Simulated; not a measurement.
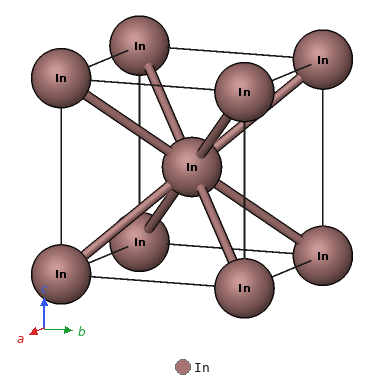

System: In, space group Im-3m (No. 229). The picture shows the conventional cell.

The given structure:
```
In
1.0
    -1.93956    1.93956    1.93956
     1.93956   -1.93956    1.93956
     1.93956    1.93956   -1.93956
In
1
Cartesian
  0.0000 0.0000 0.0000
```

Method: plane-wave DFT, scalar-relativistic PAW made under PBE with cores redone for the functional, no dispersion; the given relaxed cell is scaled uniformly, energy at zero smearing counts from the unscaled cell, pressure at the given Fermi-Dirac smearing is positive in compression. Level: RPBE, no spin polarisation.

- wave cutoff: 420 eV
- smearing width: 0.1 eV
- k mesh: 13×13×13

V(given) is 29.19 Å³/atom.

What does the calculation give for the energy change per atom and pressure against V/V(given)? The V/V(given) takes the values 0.88, 0.92, 0.96, 1.00, 1.04, 1.08, 1.12.

A third-order Birch–Murnaghan fit gives V0 = 29.03 Å³/atom, B0 = 29.1 GPa and B′ = 5.5. The energy change per atom is 45.41 meV at V/V(given) 0.88 and 32.46 meV at 1.12; the lowest computed point is at V/V(given) 1.00 (0.00 meV), and no other minimum shows. The pressure falls from 5.03 GPa at V/V(given) 0.88 to −2.46 GPa at 1.12, and changes sign near 1.00.

```tsv
V/V(given)	energy change per atom (meV)	pressure (GPa)
0.88	45.41	5.03
0.92	17.42	2.86
0.96	3.35	1.20
1.00	0.00	-0.09
1.04	4.94	-1.09
1.08	16.25	-1.86
1.12	32.46	-2.46
```

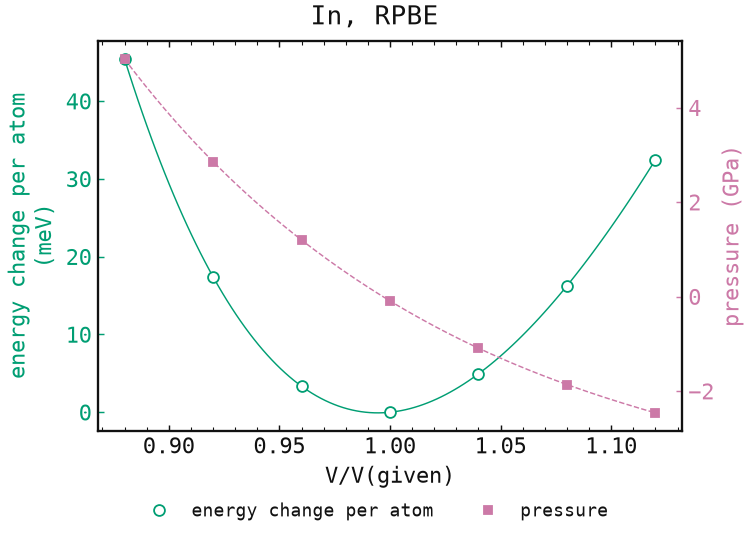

Run times: 7 timed runs behind this (RPBE equation of state) took 0.75 to 1.1 s of wall time each (median 0.8 s), on 2 threads (processor not recorded). The program was a development build.
